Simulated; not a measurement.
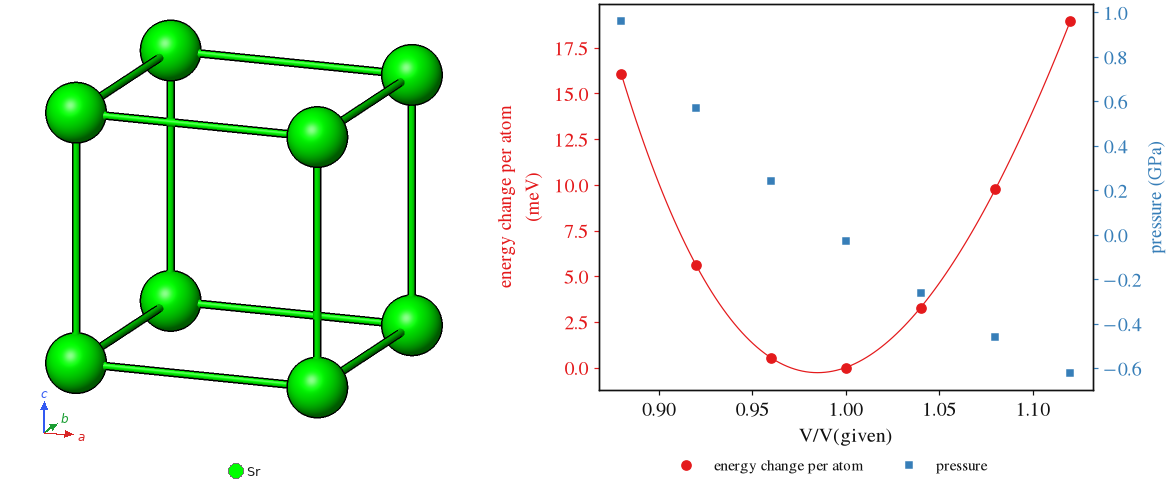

The figure shows the energy change per atom and pressure against V/V(given) for Sr, space group Pm-3m (No. 221). The conventional cell is drawn beside the plot.

Starting cell:
```
CELL_PARAMETERS angstrom
3.94590 0.00000 0.00000
0.00000 3.94590 0.00000
0.00000 0.00000 3.94590
ATOMIC_POSITIONS crystal
Sr 0.00000 0.00000 0.00000
```

Computed with an electronic-structure code: plane-wave DFT, scalar-relativistic PAW made under PBE with cores redone for the functional, no dispersion; the given relaxed cell is scaled uniformly, energy at zero smearing counts from the unscaled cell, pressure at the given Fermi-Dirac smearing is positive in compression. Level: revPBE, no spin polarisation.

wave cutoff 420 eV; smearing width 0.1 eV; k mesh 13×13×13.

V(given) is 61.44 Å³/atom; the printed pressures vanish at a volume slightly off the minimum of the energy fit, as a finite basis (Pulay stress) and smearing make them.

Question: How stiff is the solid, and where is its volume at rest?

Answer: A third-order Birch–Murnaghan fit gives V0 = 60.51 Å³/atom, B0 = 6.52 GPa and B′ = 3.3.

Question: How does the pressure vary with V/V(given)?

Answer: It falls from 0.96 GPa at V/V(given) 0.88 to −0.62 GPa at 1.12, and changes sign near 1.00.

Run times: 7 timed runs behind this (revPBE equation of state) needed 1.4 to 2.9 s of wall time each (median 1.7 s), on 2 threads (processor not recorded). The program was a development build.
